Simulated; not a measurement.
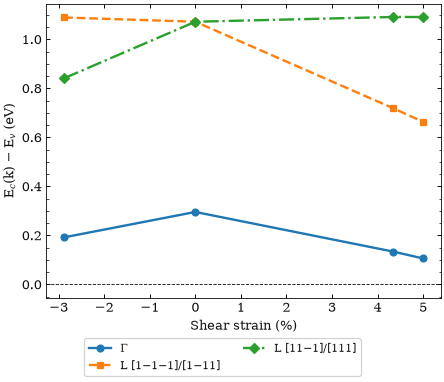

Lowest conduction level at each named k point, counted from the valence-band top at Γ.

System: zincblende InSb, space group F-43m, 2 atoms in the primitive cell, relaxed with r2SCAN; unstrained, cubic a = 6.559 Å. The cell is sheared in the xy plane (engineering strain), and the atoms are relaxed again with r2SCAN. Points keep the names of the unstrained cell; those that the strain makes unlike carry their directions on the cubic axes x, y, z. Computed with an electronic-structure code: HSE06, built-in PAW set, no spin polarisation, no spin-orbit coupling, 4×4×4 k mesh, 420 eV cutoff, Fermi-Dirac smearing of 0.02 eV.

How does the strain split the L points of the conduction band?

Unstrained, the L points are equivalent. At +5 % the lowest conduction level is 0.66 eV at L [1−1−1]/[1−11] and 1.09 eV at L [11−1]/[111] above the valence top, a splitting of 0.43 eV, or 86 meV for each 1 % of strain on average.

Which of these conduction levels is lowest, and does that change?

The lowest is the one at Γ, over the whole range, so among these points the gap stays direct.

The values:
| strain | Γ (eV) | L [1−1−1]/[1−11] (eV) | L [11−1]/[111] (eV) |
| --- | --- | --- | --- |
| −2.88 % | 0.19 | 1.09 | 0.84 |
| 0 % | 0.30 | 1.07 | 1.07 |
| +4.34 % | 0.13 | 0.72 | 1.09 |
| +5 % | 0.11 | 0.66 | 1.09 |

The strain splits the threefold valence top at Γ, and levels count from its highest part. The PAW data sets were made with another functional. Spin-orbit coupling is left out, which matters for Sb and In. The k mesh is thin for exact exchange. The k mesh is coarse, so the values aren't converged, least of all with exact exchange.

Timing: 4 timed runs behind this (HSE06 single point; inputs of 2 atoms) took 23 to 47 s of wall time each, on 2 to 4 threads of Intel Xeon Platinum 8488C (Sapphire Rapids), where recorded. Some hosts were shared, and the program was a development build.
